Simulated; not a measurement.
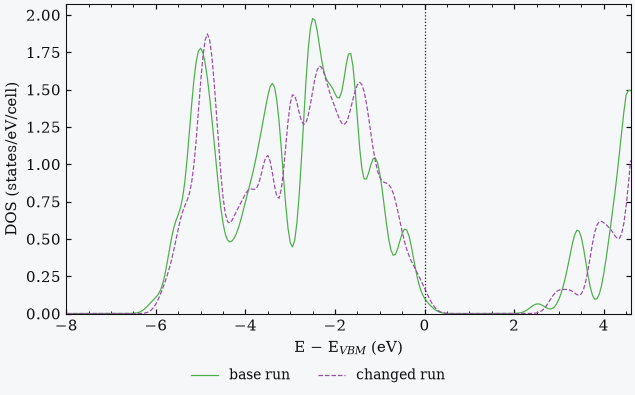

Densities of states of two runs on BeSe, space group F-43m, 2 atoms in the cell, each from its own valence-band top, built from the levels of each run's k mesh with Gaussians 0.4 eV wide, which blur the band edges.

Input of the base run:

```
crystal:
  lattice:
    - [0.0, 2.532811, 2.532811]
    - [2.532811, 0.0, 2.532811]
    - [2.532811, 2.532811, 0.0]
  atoms:
    - { symbol: Be, position: [0.0, 0.0, 0.0] }
    - { symbol: Se, position: [0.25, 0.25, 0.25] }
  symmetry: { tolerance: 0.0003 }
kpoints:
  mp_grid: { grid: [6, 6, 6], shift: [0, 0, 0] }
magnetization:
  spin_polarized: false
scf:
  occupations: { method: fermi_dirac, width: 0.0103 }
hamiltonian:
  pseudopotentials: { kind: paw }
  xc: pbe
basis:
  ecutwfc: 420
output:
  forces: true
  stress: true
  eigenvalues: true
```

Command:
```bash
dft run input.yaml --threads 1 --pin off --max-ram 2560MiB --backend cpu --events-out ev --progress --plain --runs-dir out
```

The second run changes crystal.symmetry from { tolerance: 0.0003 } to { detect: false } and kpoints.mp_grid.shift from [0, 0, 0] to [0.5, 0.5, 0.5].

> What do the changes do to the electronic structure?

The base run has a gap of 2.53 eV on its mesh; the changed run has a gap of 2.95 eV on its mesh. The shifted mesh leaves out Γ and other symmetric points, so it misses a band edge and overstates the gap. The free energy falls by 2.4 meV an atom.

On the base run: The structure was built from a prototype or by substitution, so it need not be a known phase.

Of two timed runs behind this (inputs of 2 atoms), the shorter took 0.71 s of wall time and the longer 3.4 s, on one thread (processor not recorded). The program was a development build.
